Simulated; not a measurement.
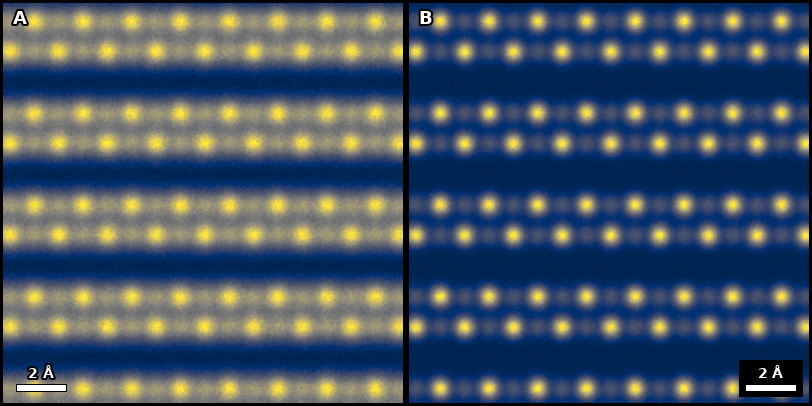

Two simulated images of the same area of TaAs (P6_3/mmc, No. 194) along [102], with a probe of 0.64 Å. One is incoherent Z contrast (Z^1.7 per atom), the other the projected potential of neutral atoms blurred by the probe (iDPC-like, thin sample). Brightness is counted from the darkest point of the image. Shot noise was added. Structure used: the geometry relaxed with DFT PBE+D3(BJ), scalar-relativistic, plane waves, PAW; the starting structure was generated, so it need not be a known form of this composition.

Which panel is which, and how can one tell?

B is the Z-contrast image and A the potential image. The columns of 1 As per repeat reach about 28 % of the brightest peak (1 Ta) in B but about 66 % in A, mainly since the potential grows much more slowly with atomic number.

Timing: the PBE+D3(BJ) cell relaxation behind this (4 atoms in its input) took 67 s of wall time on one thread of Intel Xeon Platinum 8259CL (Skylake/Cascade Lake), with a peak memory of 0.61 GiB. The host was shared with other jobs. The program was a development build.
